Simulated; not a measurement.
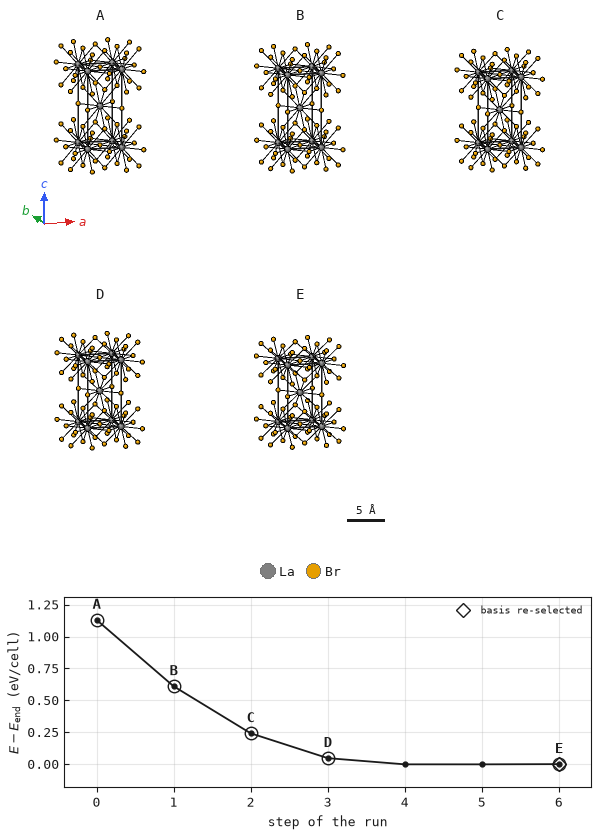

Frames of a relaxation of a crystal of LaBr₃ (built on the TiAl3-139 type type), marked on the history of the run. The picture is a ball-and-stick view of the conventional cell (2 times the calculation's cell), seen slightly off an axis. Lengths and directions refer to the drawn axes.

Theory: DFT, PBEsol, plane waves, PAW.

The input:
```yaml
crystal:
  lattice:
    - [-2.41813644, 2.41813644, 5.41635943]
    - [2.41813644, -2.41813644, 5.41635943]
    - [2.41813644, 2.41813644, -5.41635943]
  atoms:
    - { symbol: La, position: [0.0, 0.0, 0.0] }
    - { symbol: Br, position: [0.5, 0.5, 0.0] }
    - { symbol: Br, position: [0.75, 0.25, 0.5] }
    - { symbol: Br, position: [0.25, 0.75, 0.5] }
kpoints:
  mp_grid: { grid: [6, 6, 6] }
hamiltonian:
  xc: pbesol
scf:
  occupations: { method: fermi_dirac, width: 0.03 }
relax:
  f_tol: 0.01
  cell: {}
  max_steps: 120
```

Command:
```bash
dft run input.yaml --threads 2 --pin off --max-ram 2211MiB --backend cpu --events-out ev --progress --plain --runs-dir out
```

> What happens along the run?

The energy falls by 1.131 eV per cell of the calculation in 5 accepted moves (6 points after the start). All forces vanish by symmetry, so only the cell relaxes. Pressure: −7.01 GPa at the start and 0.01 GPa at the end. The SCF was repeated once at an unchanged geometry on a basis and grid sized afresh for the cell, which shifted the energy by 1.8 meV per cell of the calculation at most. No atom moves by more than 0.005 Å relative to the cell. The volume changes by −19.6 %, with a = b 4.836 → 4.824 Å (−0.3 %), c 10.833 → 8.757 Å (−19.2 %). Near-neighbour distances that change, for instance: La1–Br3 3.631 → 3.257 Å, Br2–Br3 3.631 → 3.257 Å, La1–Br2 3.420 → 3.411 Å. Among the angles between lasting bonds that change: La1–Br3–La1 83.5° → 95.5°, La1–Br3–La1 123.8° → 116.9°. The space group stays I4/mmm (No. 139). The run took 29 s on 2 threads of AMD EPYC (Zen 3), on a shared host, peak memory 0.49 GiB. Energy changes below include the shifts from bases selected anew. From step 0 to 1: volume −7.4 %, energy −0.520 eV per cell of the calculation. From step 1 to 2: volume −6.9 %, energy −0.369 eV per cell of the calculation. From step 2 to 3: volume −5.7 %, energy −0.195 eV per cell of the calculation. From step 3 to 6: volume −1.1 %, energy −47.0 meV per cell of the calculation.

```json
{"step": "0", "E − E(0), meV/atom": "0.00", "pressure, GPa": "-7.01", "volume, Å³/atom": "31.672", "note": ""}
{"step": "1", "E − E(0), meV/atom": "-130.08", "pressure, GPa": "-5.52", "volume, Å³/atom": "29.328", "note": ""}
{"step": "2", "E − E(0), meV/atom": "-222.21", "pressure, GPa": "-3.29", "volume, Å³/atom": "27.303", "note": ""}
{"step": "3", "E − E(0), meV/atom": "-270.91", "pressure, GPa": "-0.65", "volume, Å³/atom": "25.746", "note": ""}
{"step": "4", "E − E(0), meV/atom": "-283.07", "pressure, GPa": "-0.11", "volume, Å³/atom": "25.527", "note": ""}
{"step": "5", "E − E(0), meV/atom": "-283.09", "pressure, GPa": "0.01", "volume, Å³/atom": "25.472", "note": ""}
{"step": "6", "E − E(0), meV/atom": "-282.65", "pressure, GPa": "0.01", "volume, Å³/atom": "25.472", "note": "same geometry, new basis"}
```
